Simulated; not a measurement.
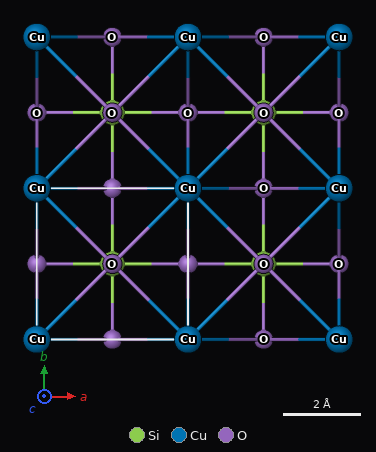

This is the input geometry for a relaxation of solid CuSiO3 (built on the cubic perovskite type) (coarse preliminary run). A ball-and-stick model of the cell of the calculation, repeated 2 × 2 × 1 with one cell outlined, seen along the c axis.

Case: cubic perovskite type (Pm-3m, No. 221).

Level of theory: DFT r2SCAN, scalar-relativistic, plane waves, PAW.

The input:
```yaml
crystal:
  lattice:
    - [3.9452550451, 0.0, 0.0]
    - [0.0, 3.9452550451, 0.0]
    - [0.0, 0.0, 3.9452550451]
  atoms:
    - { symbol: Si, position: [0.5, 0.5, 0.5] }
    - { symbol: Cu, position: [0.0, 0.0, 0.0], spin: 0.39 }
    - { symbol: O, position: [0.0, 0.5, 0.5], spin: 0.24 }
    - { symbol: O, position: [0.5, 0.0, 0.5], spin: 0.24 }
    - { symbol: O, position: [0.5, 0.5, 0.0], spin: 0.24 }
basis:
  ecutwfc: 500
kpoints:
  mp_grid: { grid: [4, 4, 4] }
hamiltonian:
  xc: r2scan
scf:
  occupations: { method: gaussian, width: 0.1 }
  lower_state_search: "off"
output:
  forces: true
  stress: true
  eigenvalues: true
  populations: true
magnetization:
  spin_polarized: true
relax:
  adjacent_minimum: "off"
  f_tol: 0.04
  max_steps: 70
  cell: { stress_tol: 0.4 }
```

Command:
```bash
dft run input.yaml --threads 1 --pin off --max-ram 2560MiB --backend cpu --events-out ev --progress --plain --runs-dir out
```

Question: Where does the relaxation end?

Answer: No atom moves by more than 0.005 Å relative to the cell. The volume changes by −30.2 %, with a = b = c 3.945 → 3.499 Å (−11.3 %). Near-neighbour distances that change, for instance: Cu2–O3 2.790 → 2.474 Å, Si1–O3 1.973 → 1.749 Å. The space group stays Pm-3m (No. 221). The energy falls by 673 meV per atom in 4 accepted moves (5 points after the start). All forces vanish by symmetry, so only the cell relaxes. Pressure: −41.64 GPa at the start and 0.06 GPa at the end. The SCF was repeated once at an unchanged geometry on a basis and grid sized afresh for the cell, which shifted the energy by 2.5 meV per atom at most. The run took 45 s on 1 thread of Arm Neoverse V2 (shared host), peak memory 0.46 GiB.

History of the run:

| step | E − E(0), meV/atom | pressure, GPa | volume, Å³/atom | note |
| --- | --- | --- | --- | --- |
| 0 | 0.00 | -41.64 | 12.282 |  |
| 1 | -415.68 | -34.21 | 10.572 |  |
| 2 | -656.87 | -12.01 | 9.028 |  |
| 3 | -671.43 | 6.37 | 8.369 |  |
| 4 | -675.19 | 0.05 | 8.567 |  |
| 5 | -672.68 | 0.06 | 8.567 | same geometry, new basis |

Final geometry:

```xyz
5
Lattice="3.4989 0.0000 0.0000 0.0000 3.4989 0.0000 0.0000 0.0000 3.4989" Properties=species:S:1:pos:R:3 pbc="T T T"
Si    1.7495    1.7495    1.7495
Cu    3.4989    3.4989    3.4989
O     3.4989    1.7495    1.7495
O     1.7495    3.4989    1.7495
O     1.7495    1.7495    3.4989
```

The end point in the same view:

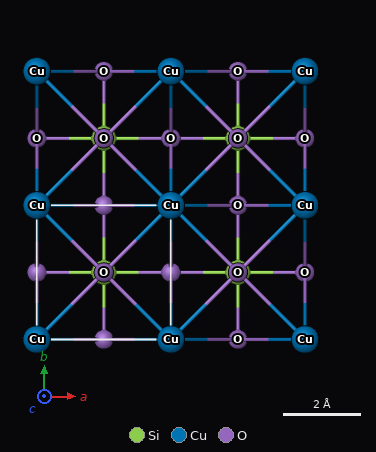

Limits of the set-up: the k-point mesh may be coarse for a cell with partly filled bands.
